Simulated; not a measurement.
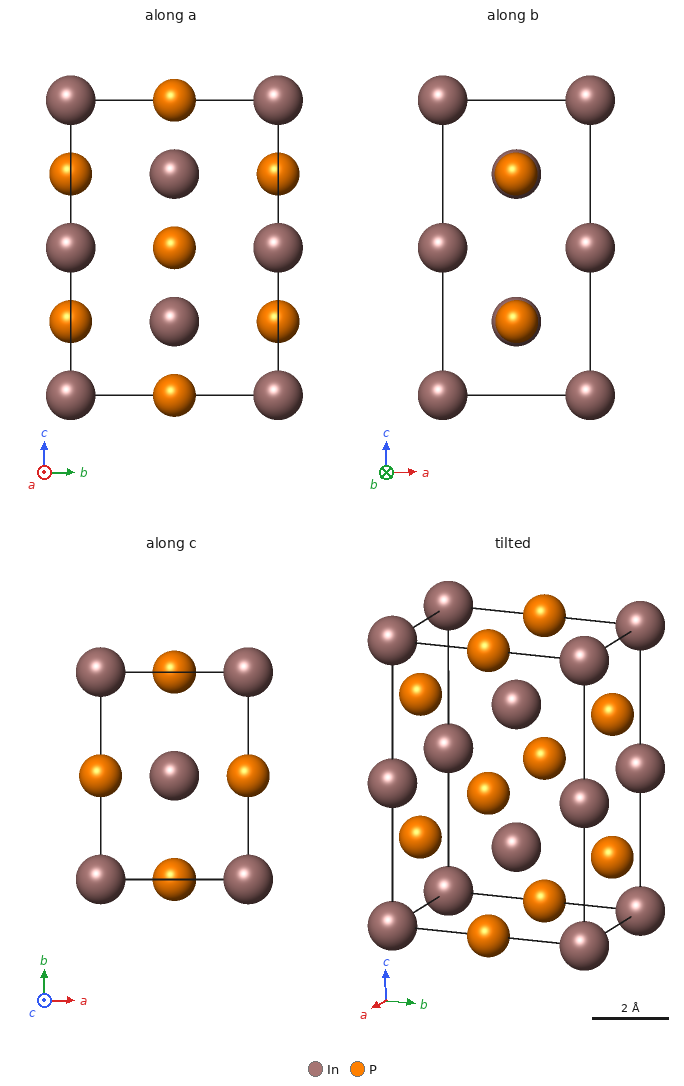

View along the a axis, along the b axis, along the c axis and slightly off an axis, drawn as a spheres-only model. The unit cell is outlined; an atom on or near a face, edge or corner is repeated at each equivalent position.

Lattice parameters: a = 3.9260 Å, b = 5.5154 Å, c = 7.8478 Å, α = 90.002°, β = 89.988°, γ = 90.006°.

Write down what is shown as a CIF in P1 with every atom of the cell, with free fractional coordinates to two decimals.

Answer.
```cif
data_structure
_symmetry_space_group_name_H-M 'P 1'
_symmetry_Int_Tables_number 1
_cell_length_a 3.9260
_cell_length_b 5.5154
_cell_length_c 7.8478
_cell_angle_alpha 90.002
_cell_angle_beta 89.988
_cell_angle_gamma 90.006
_cell_volume 169.93
loop_
_atom_site_label
_atom_site_type_symbol
_atom_site_fract_x
_atom_site_fract_y
_atom_site_fract_z
_atom_site_occupancy
In1 In 0.00 0.00 0.00 1
In2 In 0.50 0.50 0.75 1
In3 In 0.00 0.00 0.50 1
In4 In 0.50 0.50 0.25 1
P1 P 0.00 0.50 0.00 1
P2 P 0.50 0.00 0.75 1
P3 P 0.00 0.50 0.50 1
P4 P 0.50 0.00 0.25 1
```

The starting point was a structure type filled with these elements by a generator (whether the compound takes this form wasn't checked). This is the structure after a relaxation with DFT PBE, scalar-relativistic, plane waves, PAW.

Timing: the PBE cell relaxation behind this (8 atoms in its input) took 4.1 min on one thread of Arm Neoverse V1, with a peak memory of 0.54 GiB. Launch command: `dft run input.yaml --threads 1 --pin off --max-ram 2560MiB --backend cpu --events-out ev --progress --plain --runs-dir out`. The host was shared with other jobs. The program was a development build.
